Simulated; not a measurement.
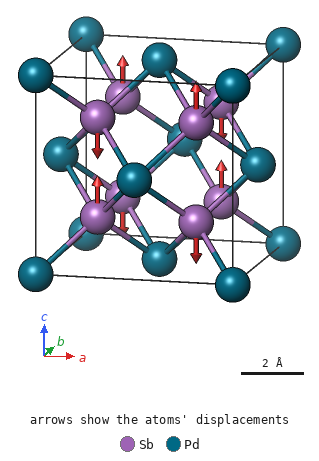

The lowest optical mode of a crystal of Sb2Pd (a generated structure), space group Fm-3m (No. 225), at the zone centre. The red arrows give the relative displacements of the atoms. Style: ball-and-stick. Shown: the conventional cell (4 times the calculation's cell), slightly off an axis. Lengths and directions refer to the drawn axes.

Level of theory: DFT PBE, scalar-relativistic, plane waves, PAW. Set-up: plane-wave cutoff 420 eV; k-point mesh 12 × 12 × 12; occupations fermi dirac; smearing width 0.15 eV; no spin polarisation.

The frequencies depend somewhat on the k-mesh and the smearing.

Question: Is this crystal at a minimum with respect to the drawn distortion?

Answer: Yes: this softest mode has a real frequency, and so have all others here. That speaks for this wave vector alone: the rest of the zone isn't judged here. This is the T₂g mode (triply degenerate; one member of the set is drawn) at 13.4 meV, the lowest optical level, Raman-active by symmetry. The Pd atoms stay at rest; atoms of one kind move against one another, with no net shift of their sublattice.

The PBE phonon run behind this took 98 s (wall time) on one thread of Arm Neoverse V2, with a peak memory of 1.2 GiB. The command was `dft run input.yaml --threads 1 --pin off --max-ram 2048MiB --backend cpu --events-out ev --progress --plain --runs-dir out`. The host was shared, and the program was a development build.
